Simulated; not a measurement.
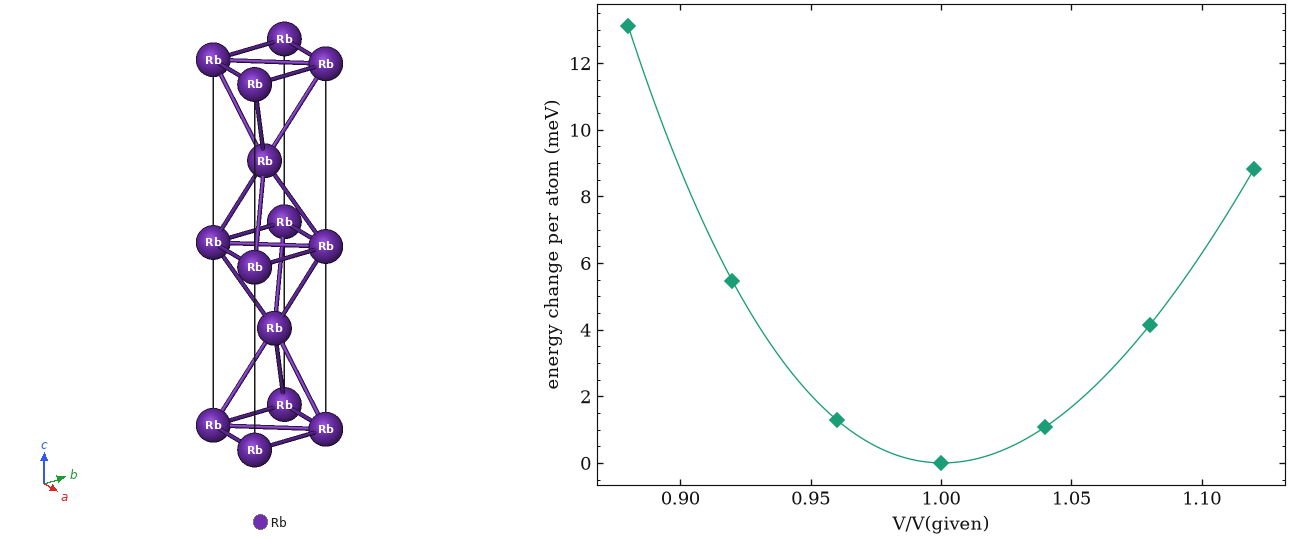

Plotted: energy change per atom against V/V(given) for Rb, space group P6_3/mmc (No. 194). The conventional cell is drawn beside the plot.

Starting cell:
```
Rb
1.0
     5.18262    0.00000    0.00000
    -2.59131    4.48828    0.00000
     0.00000    0.00000   17.10760
Rb
4
Cartesian
  -2.5913 4.4883 0.0000
  -2.5913 4.4883 8.5538
  0.0000 2.9922 4.2769
  2.5913 1.4961 12.8307
```

Method: plane-wave DFT, scalar-relativistic PAW made under PBE with cores redone for the functional, no dispersion; the given relaxed cell is scaled uniformly, energy at zero smearing counts from the unscaled cell, pressure at the given Fermi-Dirac smearing is positive in compression. Level: revPBE, no spin polarisation.

wave cutoff 420 eV; smearing width 0.1 eV; k mesh 8×8×2.

V(given) is 99.49 Å³/atom.

From this curve and the settings, what does the calculation give for the pressure at the same points?

The pressure falls from 0.39 GPa at V/V(given) 0.88 to −0.21 GPa at 1.12, and changes sign near 1.00.

```
V/V(given)  pressure (GPa)
      0.88            0.39
      0.92            0.24
      0.96            0.11
      1.00            0.01
      1.04           -0.08
      1.08           -0.15
      1.12           -0.21
```

Cost: 7 timed runs behind this (revPBE equation of state; inputs of 4 atoms) took 3.8 to 6 s of wall time each (median 4.1 s), on 2 threads (processor not recorded). The program was a development build.
